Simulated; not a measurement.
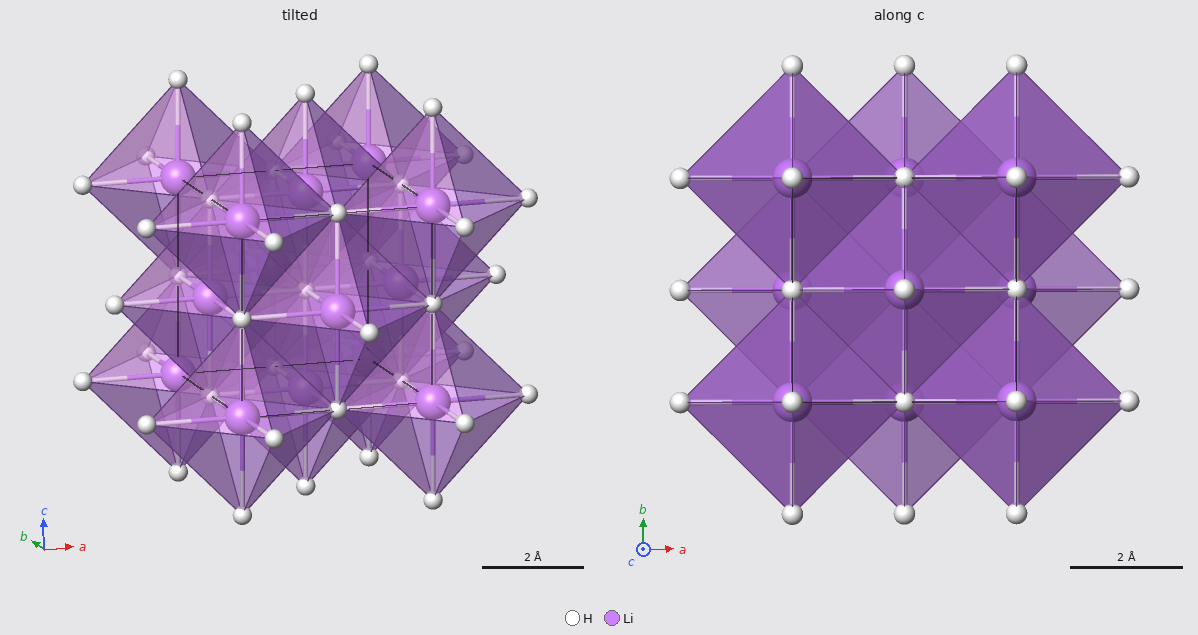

Polyhedral drawing of the structure, looking slightly off an axis and along the c axis. One drawn cell (a repeat of the simulation cell) is framed, with atoms on its boundary repeated. Some atoms of the next cells are drawn as well.

LiH, a = 4.013 Å, b = 4.013 Å, c = 4.013 Å, α = 89.81°, β = 89.81°, γ = 89.81°. Strictly the space group is R-3m (No. 166, within 0.01 Å). It is a distorted form of a face-centred cubic structure, space group Fm-3m (No. 225) within 0.25 Å: rock salt (NaCl type). It goes back to a structure type filled with these elements by a generator (whether the compound takes this form wasn't checked). The cell was then strained or its atoms displaced on purpose. The program was used for an electronic-structure calculation on it.

This one geometry was computed with an electronic-structure code (DFT, plane waves, PAW) at three levels of theory: r2SCAN, PBE and HSE06. It was relaxed with r2SCAN and then strained.

How does the band gap change with the level of theory?

Answer. PBE: a gap of 2.99 eV, direct; r2SCAN: a gap of 3.63 eV, direct; HSE06: a gap of 3.97 eV, direct.

Collect the results in a table.

Answer.
| level | cutoff (eV) | k-mesh of the run's cell | gap (eV) | pressure (GPa) |
| --- | --- | --- | --- | --- |
| r2SCAN | 500 | 10×10×10 | 3.63 | -0.2 |
| PBE | 420 | 10×10×10 | 2.99 | -0.2 |
| HSE06 | 420 | 8×8×8 | 3.97 | -0.7 |

Gaps are taken on the k-mesh, the band path or extra points of each run.

Wall time of the runs with 2 atoms in the input: PBE single point, 0.5 s; r2SCAN single point, 0.91 s; HSE06 single point, 9.7 s. They ran on 4 threads of Arm Neoverse V1. Launch command: `dft run input.yaml --threads 4 --pin off --max-ram 4608MiB --backend cpu --events-out ev --progress --plain --runs-dir out`. This isn't a like-for-like benchmark. The hosts were shared, so the times are rough. The program was a development build.
